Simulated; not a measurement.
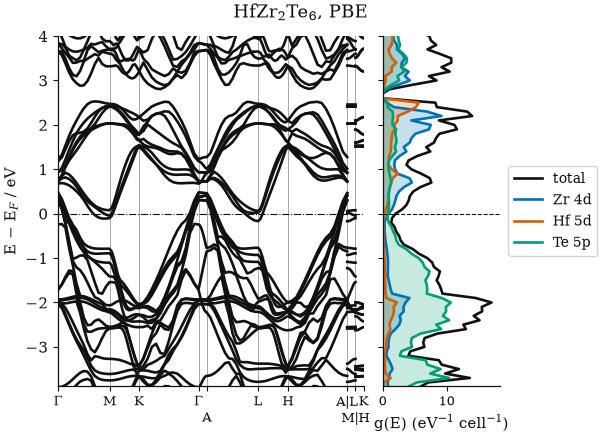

Describe the figure.

Band structure and density of states of HfZr2Te6, space group P-3m1, 9 atoms in the cell. Computed with an electronic-structure code: DFT PBE, scalar-relativistic, plane waves, PAW, no spin polarisation, 12×12×2 k mesh, Gaussian smearing of 0.1 eV. Energies are counted from the Fermi level. The partial curves are projected on Löwdin-orthogonalised atomic shells.

A metal: bands cross the Fermi level along this path. At K the nearest levels lie 2.04 eV below and 1.51 eV above the Fermi level. The density of states at the Fermi level isn't well fixed here: it changes fast, and within 0.3 eV it runs from 1.3 to 4.1 per eV and cell. By projected weight, the states within 0.3 eV of the Fermi level are Te 5p (45 %), Zr 4d (40 %) and Hf 5d (15 %).

The structure is an invented one, so it need not be a known or stable phase. Spin-orbit coupling is left out, which matters for Hf.

Time and hardware: the PBE single point behind this (9 atoms in its input) needed 5.4 min on one thread of Intel Xeon Platinum 8259CL (Skylake/Cascade Lake), with a peak memory of 2 GiB. The host was shared, so the time is rough. The program was a development build.
